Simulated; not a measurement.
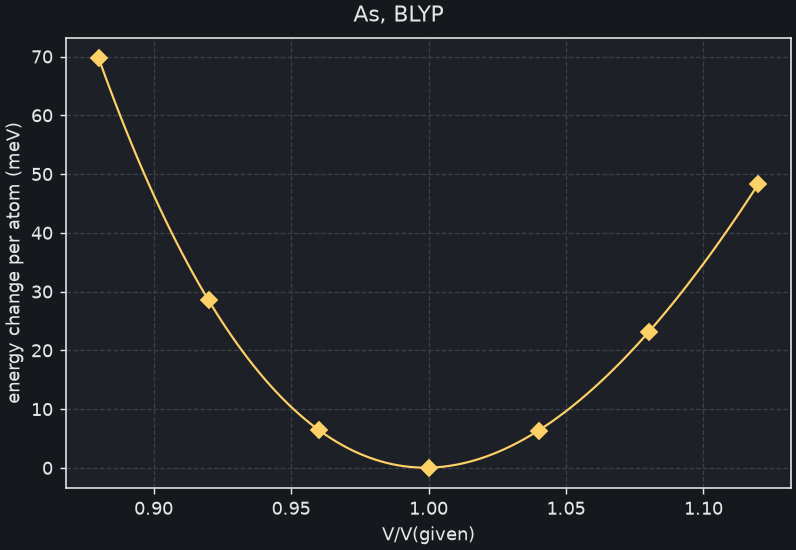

Plotted: energy change per atom against V/V(given) for As, space group Fm-3m (No. 225).

The given structure:
```cif
data_structure
_symmetry_space_group_name_H-M 'P 1'
_symmetry_Int_Tables_number 1
_cell_length_a 3.1185
_cell_length_b 3.1185
_cell_length_c 3.1185
_cell_angle_alpha 60.000
_cell_angle_beta 60.000
_cell_angle_gamma 60.000
_cell_volume 21.44
loop_
_atom_site_label
_atom_site_type_symbol
_atom_site_fract_x
_atom_site_fract_y
_atom_site_fract_z
_atom_site_occupancy
As1 As 0.00000 0.00000 0.00000 1
```

How it was computed, with an electronic-structure code: plane-wave DFT, scalar-relativistic PAW made under PBE with cores redone for the functional, no dispersion; the given relaxed cell is scaled uniformly, energy at zero smearing counts from the unscaled cell, pressure at the given Fermi-Dirac smearing is positive in compression. Level: BLYP, no spin polarisation.

| setting | value |
| --- | --- |
| wave cutoff | 420 eV |
| smearing width | 0.1 eV |
| k mesh | 14×14×14 |

V(given) is 21.44 Å³/atom.

This calculation gives: equilibrium volume 21.42 Å³/atom and bulk modulus 59.6 GPa.

Now the level changes from BLYP to LDA, each curve being scaled from that level's own relaxed cell. The second calculation uses k mesh 15×15×15. What happens?

The equilibrium volume falls from 21.42 to 18.15 Å³/atom (−15 %) and the bulk modulus rises from 59.6 to 95.0 GPa (+59 %). As usual, the local density approximation binds more tightly than this gradient-corrected functional.

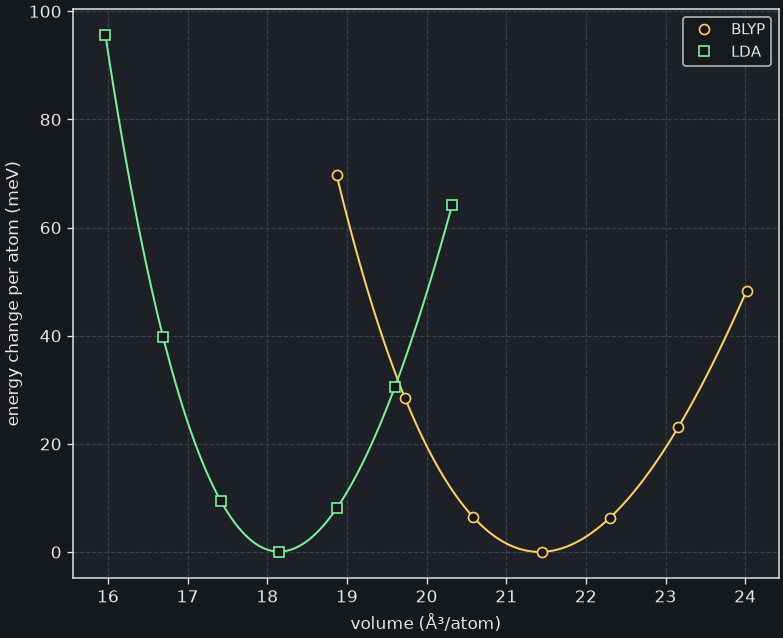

The two results together.

V0 and the bulk modulus come from third-order Birch–Murnaghan fits.

Time and hardware: 14 timed runs behind this took 0.76 to 1.2 s of wall time each (median 0.94 s), on 2 threads of Arm Neoverse V1 (where recorded). Some hosts were shared, so the times are rough. The program was a development build.
